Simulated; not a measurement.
System: KH, space group Fm-3m (No. 225) (cell built by us, not taken from a database).

Input of the run:
```
crystal:
  lattice:
    - [0.0, 2.8486872045, 2.8486872045]
    - [2.8486872045, 0.0, 2.8486872045]
    - [2.8486872045, 2.8486872045, 0.0]
  atoms:
    - { symbol: K, position: [0.0, 0.0, 0.0] }
    - { symbol: H, position: [0.5, 0.5, 0.5] }
basis:
  ecutwfc: 420
kpoints:
  mp_grid: { grid: [8, 8, 8] }
hamiltonian:
  xc: pbe
scf:
  occupations: { method: fixed }
output:
  eigenvalues: true
phonons:
  method: dfpt
  dielectric: true
  rigid_motions: translations
  eigenvectors: true
  qmesh: [4, 4, 4]
  temperatures: { t_max: 1000, t_step: 100 }
  qpath:
    path:
      - [[0.0, 0.0, 0.0], [0.5, 0.0, 0.5], [0.625, 0.25, 0.625]]
      - [[0.375, 0.375, 0.75], [0.0, 0.0, 0.0], [0.5, 0.5, 0.5], [0.5, 0.25, 0.75], [0.5, 0.0, 0.5]]
    npoints: 8
```

Run as:
```bash
dft run input.yaml --threads 1 --pin off --max-ram 2048MiB --backend cpu --events-out ev --progress --plain --runs-dir out
```

Computed with an electronic-structure code: harmonic phonon frequencies at the irreducible points of a q mesh with atoms at rest in the given cell, q in fractions of the reciprocal cell vectors, no long-range term at q = 0, imaginary frequencies are negative, the first points where there are many; plane waves with PAW datasets. Level: PBE, no spin polarisation.

```csv
setting,value
wave cutoff,420 eV
k mesh,8×8×8
occupations,fixed
pressure,0 GPa
phonon method,linear response
q mesh,4×4×4
```

Predict the phonon frequencies at several wave vectors (in fractions of the reciprocal vectors of the given cell).

No frequency is imaginary, so the structure is stable to these displacements at the wave vectors computed. The highest mode among the wave vectors computed lies at 755.7 cm⁻¹, at (0 0 0.25) (at the zone centre itself the field of polar modes is left out).

```csv
at,frequency (cm⁻¹)
(0 0 0),0.0
(0 0 0),0.0
(0 0 0),0.0
(0 0 0),434.3
(0 0 0),434.3
(0 0 0),434.3
(0 0 0.25),58.6
(0 0 0.25),58.6
(0 0 0.25),102.0
(0 0 0.25),462.2
(0 0 0.25),462.2
(0 0 0.25),755.7
(0 0 -0.5),78.7
(0 0 -0.5),78.7
(0 0 -0.5),148.0
(0 0 -0.5),488.2
(0 0 -0.5),488.2
(0 0 -0.5),749.0
(0 0.25 0.25),64.9
(0 0.25 0.25),64.9
(0 0.25 0.25),107.3
(0 0.25 0.25),478.4
(0 0.25 0.25),478.4
(0 0.25 0.25),714.4
(0 0.25 -0.5),82.5
(0 0.25 -0.5),99.3
(0 0.25 -0.5),131.5
(0 0.25 -0.5),500.1
(0 0.25 -0.5),541.2
(0 0.25 -0.5),678.7
(0 0.25 -0.25),78.2
(0 0.25 -0.25),98.6
(0 0.25 -0.25),123.4
(0 0.25 -0.25),485.0
(0 0.25 -0.25),535.3
(0 0.25 -0.25),707.7
(0 -0.5 -0.5),86.6
(0 -0.5 -0.5),86.6
(0 -0.5 -0.5),135.8
(0 -0.5 -0.5),511.5
(0 -0.5 -0.5),511.5
(0 -0.5 -0.5),641.2
(0.25 -0.5 -0.25),96.4
(0.25 -0.5 -0.25),117.7
(0.25 -0.5 -0.25),117.7
(0.25 -0.5 -0.25),568.6
(0.25 -0.5 -0.25),582.2
(0.25 -0.5 -0.25),582.2
```

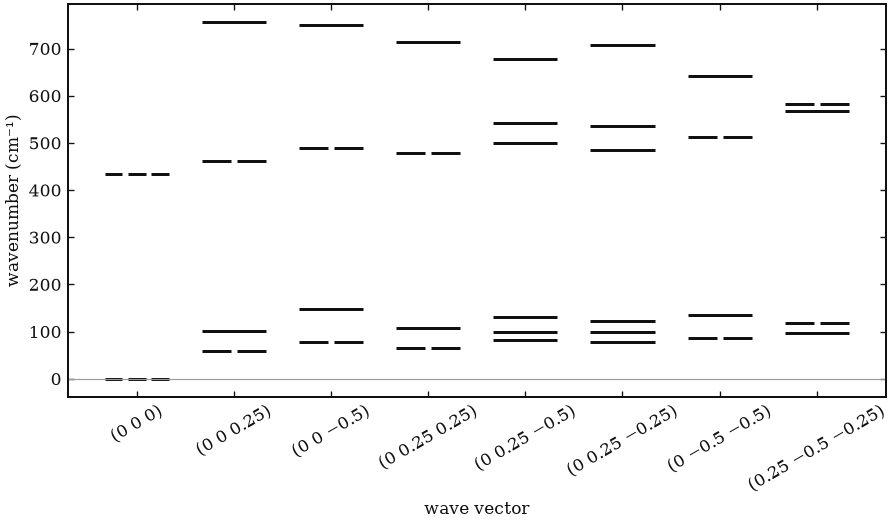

Imaginary frequencies are drawn as negative.

The PBE phonon run behind this took 2.2 min (wall time) on one thread of Arm Neoverse V2, with a peak memory of 0.71 GiB. The host was shared, so the time is rough. The program was a development build.
